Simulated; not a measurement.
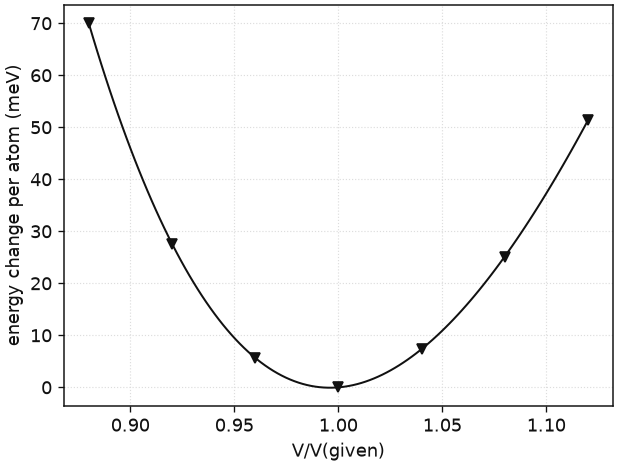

The figure shows the energy change per atom against V/V(given).

Computed with an electronic-structure code: plane-wave DFT, scalar-relativistic PAW made under PBE with cores redone for the functional, no dispersion; the given relaxed cell is scaled uniformly, energy at zero smearing counts from the unscaled cell, pressure at the given Fermi-Dirac smearing is positive in compression. Level: r2SCAN, no spin polarisation.

Question: For which of these solids was it computed?
A. Al, Im-3m (No. 229), 16.2 Å³/atom
B. Sc, Pm-3m (No. 221), 26.0 Å³/atom
C. Ta, Pm-3m (No. 221), 20.2 Å³/atom
D. Zr, P6_3/mmc (No. 194), 23.6 Å³/atom

Answer: A, Al: energy change per atom from 0.00 meV to 70.02 meV, V0 16.18 Å³/atom, B0 81.5 GPa. The others give: Sc, energy change per atom from 0.00 meV to 41.14 meV, V0 25.76 Å³/atom, B0 35 GPa; Ta, energy change per atom from 0 meV to 162 meV, V0 20.21 Å³/atom, B0 148 GPa; Zr, energy change per atom from 0 meV to 114 meV, V0 23.58 Å³/atom, B0 91 GPa.

Run times: 28 timed runs behind this (r2SCAN equation of state) needed 2 to 38 s of wall time each (median 5.5 s), on one thread of Intel Xeon Platinum 8259CL (Skylake/Cascade Lake). The hosts were shared with other jobs. The program was a development build.
